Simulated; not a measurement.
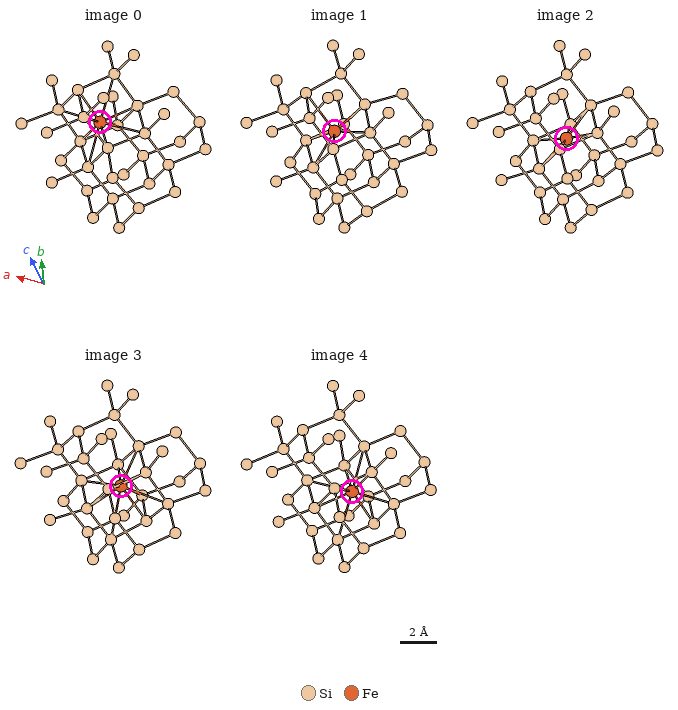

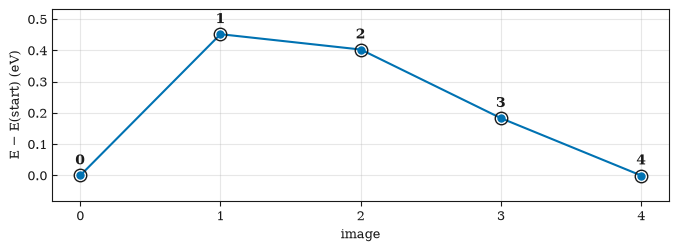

A nudged-elastic-band calculation for Si with an interstitial Fe (17 atoms in the cell). Images are numbered from 0 (start) to 4 (end). A ball-and-stick model of the atoms within 5.3 Å of the middle of the path, seen from a free direction. The moving atom is ringed, with any periodic copies. Bonds to atoms that aren't drawn are left out.

Method: DFT PBEsol, scalar-relativistic, plane waves, PAW. Settings: plane-wave cutoff 420 eV; k-point mesh 2 × 2 × 2; Gaussian smearing 0.05 eV; spin collinear; 3 movable images; climbing image; force threshold 0.05 eV/Å; iteration limit 80; optimiser FIRE; starting path by image-dependent pair potential.

> Read off the barrier and say what moves.

The Fe atom travels furthest, 2.27 Å from end to end, along [−2 −1 −2], on a straight line. At the highest image its nearest neighbour (Si) is 2.32 Å away, against 2.37 Å at the start, and the surrounding atoms stand up to 0.24 Å off the mean of their end positions. The barrier is about 0.45 eV in both directions, with image 1 at the top; the ends have the same energy. The band converged in 54 iterations. The climbing image converged on the top of the path. A check of its curvatures didn't confirm a first-order saddle.

Limits of the set-up: the k-point mesh may be coarse for a cell with partly filled bands; the periodic images lie only 7.7 Å apart, so the values are limited by the cell's size.

PAW datasets: the set soft_1.

Time and hardware: a run of the PBEsol path search behind this (17 atoms in its input) needed 53 min on 2 threads of Arm Neoverse V1, with a peak memory of 1.6 GiB. Command: `dft run input.yaml --threads 2 --pin off --max-ram 5120MiB --backend cpu --events-out ev --progress --plain --runs-dir out`. The host was shared with other jobs. The program was a development build.
